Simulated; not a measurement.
## Energy of BP along an even scaling of the cell

System: BP (F-43m, 2 atoms in the cell).
Method: DFT PBE, scalar-relativistic, plane waves, PAW, no spin polarisation.

The 6 runs differ only in the geometry, by an even scaling of the cell at fixed fractional positions. The structure was made by a generator, so it may or may not be a known phase.

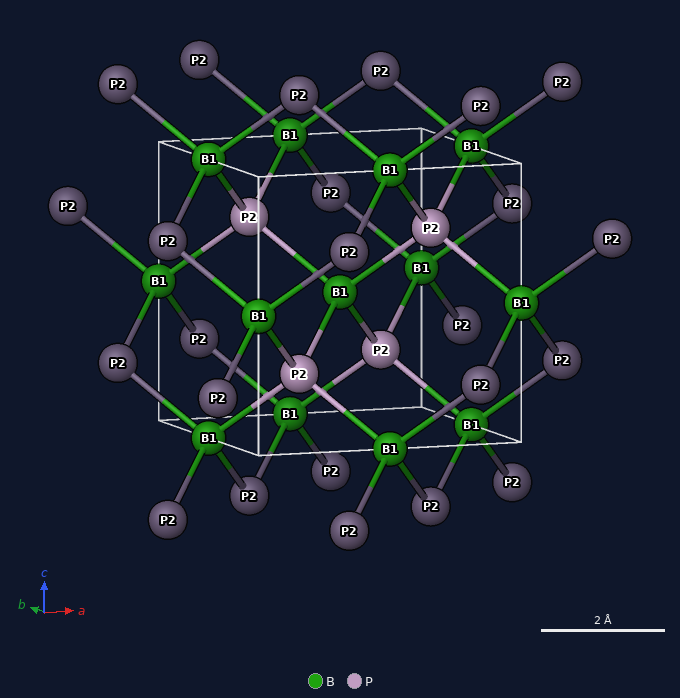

Figure 1. The structure of run 4 (ball-and-stick view of the cell 4 times as large as that of the calculation, set on its symmetry axes, seen slightly off an axis; neighbours outside the cell are drawn fainter; atoms are numbered from 1 in the order of the input). An atom can appear more than once, as a periodic image.

### Input of run 4
```yaml
crystal:
  lattice:
    - [0.0, 2.2966855414, 2.2966855414]
    - [2.2966855414, 0.0, 2.2966855414]
    - [2.2966855414, 2.2966855414, 0.0]
  atoms:
    - { symbol: B, position: [0.5, 0.5, 0.5] }
    - { symbol: P, position: [0.75, 0.75, 0.75] }
basis:
  ecutwfc: 420
kpoints:
  mp_grid: { grid: [10, 10, 10] }
hamiltonian:
  xc: pbe
scf:
  occupations: { method: gaussian, width: 0.02 }
output:
  forces: true
  stress: true
  eigenvalues: true
```

Command:
```bash
dft run input.yaml --threads 1 --pin off --max-ram 2560MiB --backend cpu --events-out ev --progress --plain --runs-dir out
```

Lattice vectors (Å) and fractional positions of run 4:
```
   0.000000    2.296686    2.296686
   2.296686    0.000000    2.296686
   2.296686    2.296686    0.000000
B   0.500000  0.500000  0.500000
P   0.750000  0.750000  0.750000
```

Run 3 differs from it as follows:
```diff
-    - [0.0, 2.2966855414, 2.2966855414]
-    - [2.2966855414, 0.0, 2.2966855414]
-    - [2.2966855414, 2.2966855414, 0.0]
+    - [0.0, 2.2511946062, 2.2511946062]
+    - [2.2511946062, 0.0, 2.2511946062]
+    - [2.2511946062, 2.2511946062, 0.0]
```

### Results, with one run withheld

```csv
run,volume per atom (Å³),"free energy per atom, from the lowest run given (meV)",pressure (GPa),gap on the mesh (eV)
1,10.350,99.86,26.35,1.07
2,10.703,50.95,18.27,1.12
3,11.409,?,?,?
4,12.114,0.00,−4.52,1.29
5,12.467,14.36,−8.43,1.33
6,12.938,45.80,−12.84,1.38
```

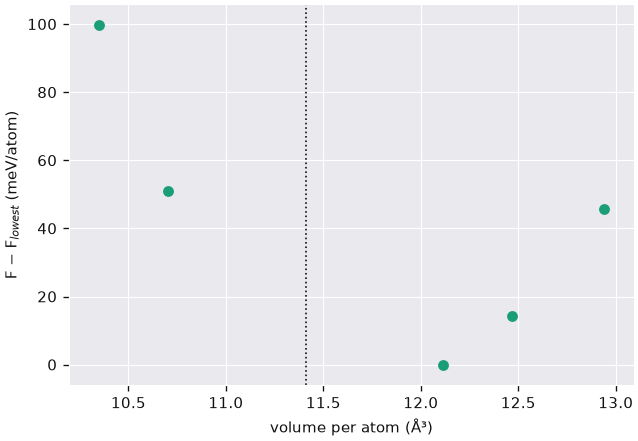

Figure 2. Free energy per atom of the runs given; the dotted line marks run 3.

Estimate the energy of run 3 from the others.

A cubic polynomial in V^(−2/3) (the Birch–Murnaghan form), fitted to the 5 runs given, misses them by at most 0.02 meV per atom. With x = V^(−2/3) − 0.19470 Å⁻², it reads F = −4.373 + 969.33 x + 3.5639e+05 x² − 1.9241e+05 x³ (meV per atom). At run 3 it gives 0.61 meV per atom, and the run itself gives 0.56. The slope of the fit gives a pressure −dF/dV of 5.23 GPa there, and the run prints 5.24 GPa. The fit has its minimum at 11.763 Å³ per atom, where V d²F/dV² gives 162 GPa: the bulk modulus at this level, since symmetry fixes the shape and the positions. The gap on the mesh goes, without turning, from 1.07 eV in run 1 to 1.38 eV in run 6; run 3 has 1.21 eV. These are gaps of this functional on this mesh, which can miss the band edges; they aren't the measured gap.

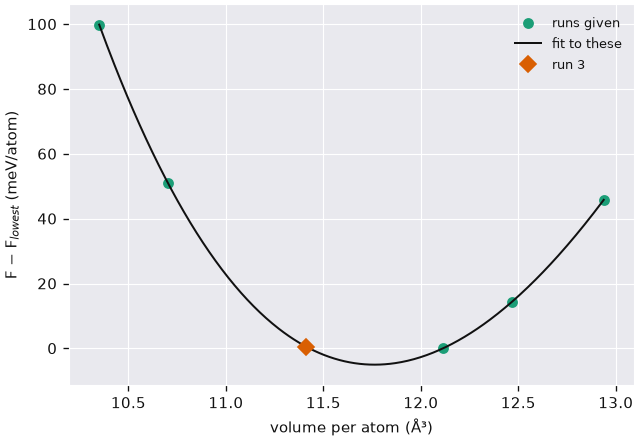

Figure 3. The fit and the withheld run.

### Output, shortened to warnings, some set-up lines, iterations and results (run 3)
```
Basis set: ecut = 420 eV, 459 PW (Γ), exchange–correlation on 48×48×48 points (8 copies of the dense FFT grid, shifted against one another)
Symmetry: 24 space group operations
k-points: 47 of 1000 (time reversal used)
Initial density: superposition of atomic densities (neutral atoms: chi_scale 0, normalization atom), corrected by the library's trained network
[...]
SCF iter   1: F=—  HF=-912.435594 eV  |F-HF|=—  |Δ(HF+E_count)|=         —  Δρ=1.59e-3  dr2=4.71e-4  ethr=1.77e-3  ⟨swp⟩=6.2  Hψ=3518  notcnv=0
SCF iter   2: F=—  HF=-912.435729 eV  |F-HF|=—  |Δ(HF+E_count)|=   1.36e-4  Δρ=8.56e-4  dr2=1.52e-4  ethr=5.88e-6  ⟨swp⟩=2.1  Hψ=985  notcnv=0
SCF iter   3: F=—  HF=-912.435707 eV  |F-HF|=—  |Δ(HF+E_count)|=   2.26e-5  Δρ=4.07e-4  dr2=1.67e-5  ethr=1.91e-6  ⟨swp⟩=2.0  Hψ=543  notcnv=0
SCF iter   4: F=—  HF=-912.435730 eV  |F-HF|=—  |Δ(HF+E_count)|=   2.34e-5  Δρ=1.12e-4  dr2=3.41e-6  ethr=2.09e-7  ⟨swp⟩=2.0  Hψ=564  notcnv=0
SCF iter   5: F=—  HF=-912.435729 eV  |F-HF|=—  |Δ(HF+E_count)|=   7.71e-7  Δρ=2.02e-5  dr2=1.11e-7  ethr=4.26e-8  ⟨swp⟩=2.0  Hψ=553  notcnv=0
SCF iter   6: F=-912.435729 eV  HF=-912.435729 eV  |F-HF|=5.97e-9  |Δ(HF+E_count)|=   2.46e-8  Δρ=5.42e-6  dr2=8.35e-9  ethr=1.25e-9  ⟨swp⟩=5.0  Hψ=1864  notcnv=0
SCF 1 converged in 6 iterations: F = -912.435729 eV  dr2 = 8.35e-9
SCF converged after 6 iterations
Free energy (F): -912.435729 eV
Harris-Foulkes:  -912.435729 eV  (|F-HF|=5.97e-9)
Internal energy: -912.435729 eV  (E = F + TS)
E sigma→0 (E₀):  -912.435729 eV
Fermi energy:    10.195257 eV
--- Per-component energies (eV) ---
  E_band       = 24.046297
  E_kinetic    = 122.888684
  E_local      = -66.232465  (includes V_loc(G=0)·N_el)
  E_nonlocal   = 45.183593
  E_hartree    = 16.758636
  E_xc         = -95.258967
  E_vxc        = -101.051170  (∫ρ·V_xc dr)
  E_paw        = -648.025651  (= ΣΔE_a)
  E_vpaw       = -10.259754  (= ΣTr[D̂ρ^β])
  E_aug_tail   = 0.000000  (compensation charges beyond the density's cutoff)
  E_ewald      = -287.749559
  E_smearing   = -0.000000  (= −TS)
  E_closure    = 0.000000  (closes the sum)
  Σ components = -912.435729   (vs F -912.435729, Δ=0.00e0)
--- Forces (eV/Å), atoms counted from 1 ---
  atom   1  B      0.00000000    -0.00000000    -0.00000000
  atom   2  P     -0.00000000    -0.00000000    -0.00000000
  max |Σ_I F_I| component: 2.78e-16 eV/Å
--- Stress (GPa, compression-positive) ---
        5.240173      -0.000000      -0.000000
        0.000000       5.240173       0.000000
       -0.000000       0.000000       5.240173
  P = ⅓ Tr σ = 5.2402 GPa (52.402 kbar)
```

Time and hardware: 6 timed runs behind this (PBE single point; inputs of 2 atoms) took 1.9 to 2.2 s of wall time each (median 2.1 s), on one thread of Arm Neoverse N1. The hosts were shared, and the program was a development build.
